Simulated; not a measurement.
Band-structure calculation, with input and output: PbS (part 2 of 2)

PbS (P6₃mc, 4 atoms in the cell); DFT, PBE0, plane waves, PAW, no spin polarisation; cutoff 420 eV, 6×6×4 k-mesh, fixed occupations. The structure was built on a prototype by a generator. The geometry comes from this level: r2SCAN.

File bands.tsv
```
# k_distance	band_0	band_1	band_2	band_3	band_4	band_5	band_6	band_7	band_8	band_9	band_10	band_11	band_12	band_13	band_14	band_15	band_16	band_17	band_18	band_19	band_20	band_21	band_22	band_23	band_24
# fermi_ev = 5.207983
# lock_threshold_ev = 1e-6
# [0, 0, 0] at k_distance = 0.000000
# [0.5, 0, 0] at k_distance = 0.725951
# [0.3333333333, 0.3333333333, 0] at k_distance = 1.145079
# [0, 0, 0.5] at k_distance = 2.133532
# [0.5, 0, 0.5] at k_distance = 2.859483
# [0.3333333333, 0.3333333333, 0.5] at k_distance = 3.278610
# levels_relative_to = fermi_ev
# free_energy_ev = -25621.278109
# largest_residual_norms_ev = 1.666e-4 1.670e-4 1.621e-4 1.639e-4 3.457e-4 3.460e-4 2.198e-4 2.176e-4 2.642e-4 2.644e-4 1.993e-4 2.610e-4 6.415e-4 5.992e-4 4.483e-4 5.624e-4 5.589e-4 5.637e-4 7.010e-4 7.020e-4 1.184e-3 1.185e-3 1.207e-3 1.809e-3 1.400e-3
0.000000	-18.656037	-18.544157	-18.544157	-18.543624	-18.543624	-18.532579	-18.532579	-18.521622	-18.484290	-18.484290	-14.559541	-13.000411	-7.510345	-6.361353	-5.214361	-3.520749	-3.520749	-2.301165	-2.281201	-2.281201	3.235970	3.235970	4.691916	4.691916	6.249317
0.725951	-18.640147	-18.589119	-18.540376	-18.535036	-18.527951	-18.522137	-18.520205	-18.517590	-18.497946	-18.478344	-13.774722	-13.190980	-8.674339	-8.166056	-4.298381	-4.267220	-3.362214	-2.696350	-2.327985	-0.855201	4.278344	4.367780	5.517752	5.881207	6.650446
1.145079	-18.615861	-18.615861	-18.545153	-18.538485	-18.519344	-18.515620	-18.515620	-18.512408	-18.512408	-18.475924	-13.445248	-13.445248	-8.524254	-8.524254	-4.900382	-3.834928	-3.834928	-3.104316	-0.679421	-0.679421	4.082412	4.082412	5.341748	5.606920	6.336196
2.133532	-18.572589	-18.572589	-18.556020	-18.556020	-18.556020	-18.556020	-18.496879	-18.496879	-18.496879	-18.496879	-13.896804	-13.896804	-7.640600	-7.640600	-2.898818	-2.898818	-2.898818	-2.898818	-1.519211	-1.519211	3.541473	3.541473	3.541473	3.541473	3.802390
2.859483	-18.574441	-18.574441	-18.547768	-18.547768	-18.536857	-18.536857	-18.507534	-18.507534	-18.501851	-18.501851	-13.453535	-13.453535	-9.104868	-9.104868	-3.541432	-3.541432	-2.221413	-2.221413	-0.715289	-0.715289	2.775884	2.775884	4.356326	4.356326	5.780165
3.278610	-18.567342	-18.567342	-18.552999	-18.552999	-18.533522	-18.533522	-18.506826	-18.506826	-18.506640	-18.506640	-13.388049	-13.388049	-9.233492	-9.233492	-4.101285	-4.101285	-1.757928	-1.757928	0.000000	0.000000	2.586421	2.586421	4.038629	4.038629	5.426515
```

File v_z.tsv
```
# z_ang	v_es[eV]	v_tot[eV]
# format = dft-planar-average/11
# xc	pbe0
# density_cutoff_ev	1680
# datasets	Pb=:simpson_from_first_knot:soft:fock:shift=0	S=:simpson_from_first_knot:soft:fock:shift=0
# lattice	4.997030700	-0.000000000	0.000000000
# lattice	-2.498515350	4.327555530	0.000000000
# lattice	0.000000000	0.000000000	5.997696585
# sites	4
# site	82	0.000000000	2.885037020	-0.384348888
# site	82	2.498515350	1.442518510	2.614499405
# site	16	0.000000000	2.885037020	2.633485107
# site	16	2.498515350	1.442518510	5.632333400
0.000000	-9.855024e-1	-9.135716e0
0.133282	4.022239e-1	-7.238753e0
0.266564	2.316335e0	-4.764083e0
0.399846	4.422318e0	-2.067749e0
0.533129	6.247919e0	3.465056e-1
0.666411	7.485680e0	2.132555e0
0.799693	8.174401e0	3.266444e0
0.932975	8.554307e0	3.850208e0
1.066257	8.728693e0	3.936383e0
1.199539	8.707433e0	3.931242e0
1.332821	8.490611e0	3.787631e0
1.466104	8.066202e0	3.120946e0
1.599386	7.283805e0	1.873880e0
1.732668	5.937651e0	-3.444396e-2
1.865950	4.077014e0	-2.492545e0
1.999232	2.020399e0	-5.146726e0
2.132514	1.930587e-1	-7.528911e0
2.265796	-1.111896e0	-9.327515e0
2.399079	-1.860509e0	-1.046890e1
2.532361	-2.196165e0	-1.103394e1
2.665643	-2.244963e0	-1.112106e1
2.798925	-2.028922e0	-1.074375e1
2.932207	-1.455924e0	-9.831144e0
3.065489	-3.674280e-1	-8.270078e0
3.198772	1.308322e0	-6.058484e0
3.332054	3.374973e0	-3.411271e0
3.465336	5.396584e0	-7.978303e-1
3.598618	6.946354e0	1.328384e0
3.731900	7.883669e0	2.770534e0
3.865182	8.391629e0	3.629520e0
3.998464	8.666661e0	3.935026e0
4.131747	8.742043e0	3.925999e0
4.265029	8.623561e0	3.908874e0
4.398311	8.308471e0	3.525979e0
4.531593	7.736138e0	2.574767e0
4.664875	6.685441e0	1.002864e0
4.798157	5.056943e0	-1.212569e0
4.931439	3.046085e0	-3.824237e0
5.064722	1.054446e0	-6.397911e0
5.198004	-5.332899e-1	-8.510151e0
5.331286	-1.548275e0	-9.977989e0
5.464568	-2.070199e0	-1.081551e1
5.597850	-2.252099e0	-1.113457e1
5.731132	-2.173529e0	-1.099261e1
5.864414	-1.796314e0	-1.036227e1
```

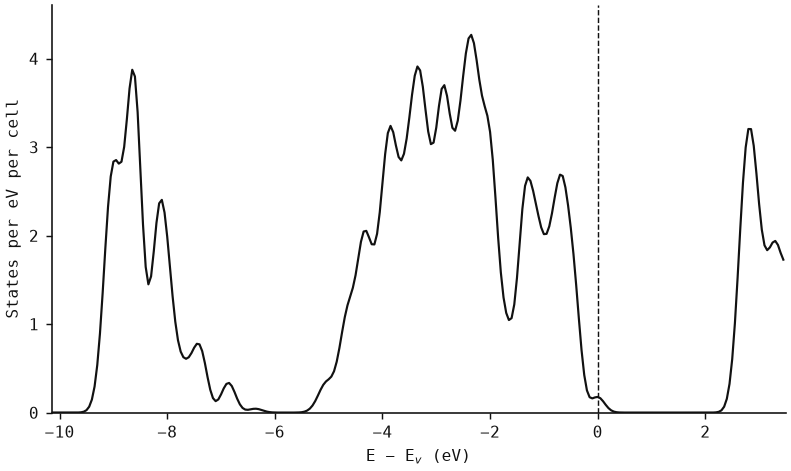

**Figure 1.** Density of states (the curve is built from the levels of the k mesh with Gaussians 0.3 eV wide, which also blur the band edges), with energies from the valence-band top. There is a gap of 2.59 eV on the k-point mesh. Small ripples come from the finite k-point mesh.

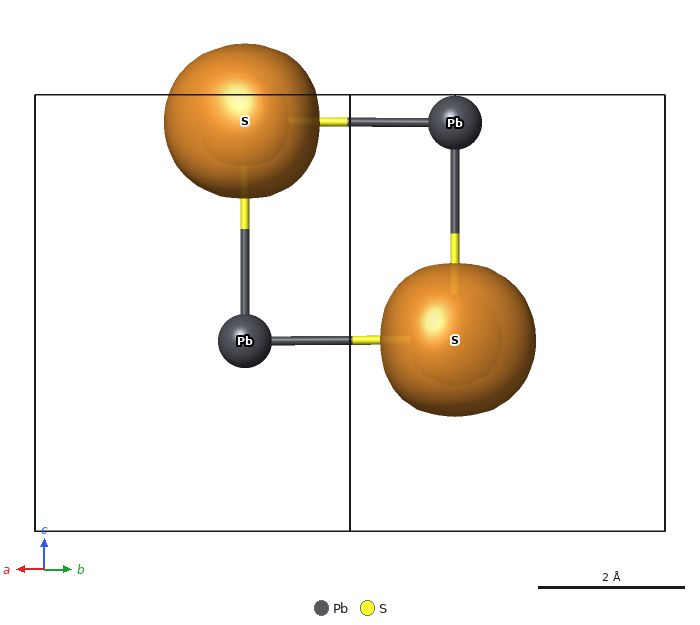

**Figure 2.** Isosurface of the electron localisation function at 0.8 (orange), seen along [110]. Only the valence region is drawn (cores and ρ < 0.01 e/Å³ removed). Sticks mark near contacts. The outline is the cell set on symmetry axes. Profiles from the grid: Pb–S (2.89 Å): the ELF peaks at about 0.85 in the valence shell of S, 0.8 Å from its nucleus, and drops to about 0.20 between the two atoms. Pb–S (2.98 Å): the ELF peaks at about 0.85 in the valence shell of S, 0.9 Å from its nucleus, and drops to about 0.20 between the two atoms. The fields are those of the smooth PAW valence density.

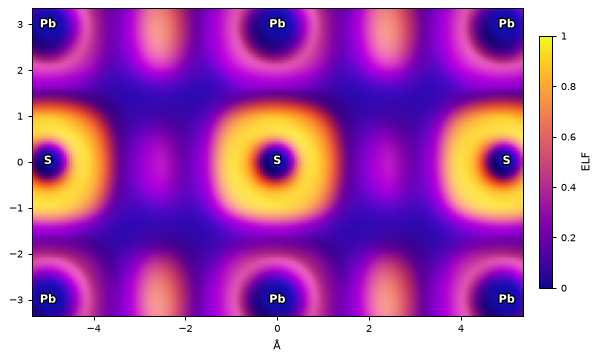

**Figure 3.** Electron localisation function on the (010) plane of the conventional cell. Atoms in the plane: Pb and S. Pb–S (2.98 Å): the ELF peaks at about 0.85 in the valence shell of S, 0.9 Å from its nucleus, and drops to about 0.20 between the two atoms.

The run was set up as follows.

Input
```yaml
crystal:
  lattice:
    - [4.9970307003, 0.0, 0.0]
    - [-2.4985153501, 4.32755553, 0.0]
    - [0.0, 0.0, 5.9976965852]
  atoms:
    - { symbol: Pb, position: [0.3333333333, 0.6666666667, -0.0640827495] }
    - { symbol: Pb, position: [0.6666666667, 0.3333333333, 0.4359172505] }
    - { symbol: S, position: [0.3333333333, 0.6666666667, 0.4390827495] }
    - { symbol: S, position: [0.6666666667, 0.3333333333, 0.9390827495] }
kpoints:
  mp_grid: { grid: [6, 6, 4] }
  band_path:
    path:
      - [0.0, 0.0, 0.0]
      - [0.5, 0.0, 0.0]
      - [0.3333333333, 0.3333333333, 0.0]
      - [0.0, 0.0, 0.5]
      - [0.5, 0.0, 0.5]
      - [0.3333333333, 0.3333333333, 0.5]
    npoints: 1
hamiltonian:
  xc: pbe0
scf:
  occupations: { method: fixed }
  n_extra_bands: 5
output:
  forces: true
  stress: true
  eigenvalues: true
  write_density: true
  write_potential: true
  elf: true
  volumetric_format: npy
```

Command:
```bash
dft run input.yaml --threads 2 --pin off --max-ram 2211MiB --backend cpu --events-out ev --progress --plain --runs-dir out
```

Summary

```csv
quantity,value
outcome,converged
space group (tolerance 0.01 Å),P6₃mc (186)
electrons treated,40
free energy,−25621.2781 eV
Fermi energy,5.208 eV
gap on the k-point mesh,2.59 eV
pressure,−0.02 GPa
largest force (length of the vector),0.002 eV/Å
hardware,"2 threads of Arm Neoverse N1, 16 GiB of memory available, shared host"
wall time,6.6 min (CPU time 13 min)
peak memory,1.8 GiB
```

The program warns: the exchange loop's threshold is looser than advised for the stress; the SCF threshold is looser than advised for the printed stress. Spin–orbit coupling is left out, which matters for Pb.
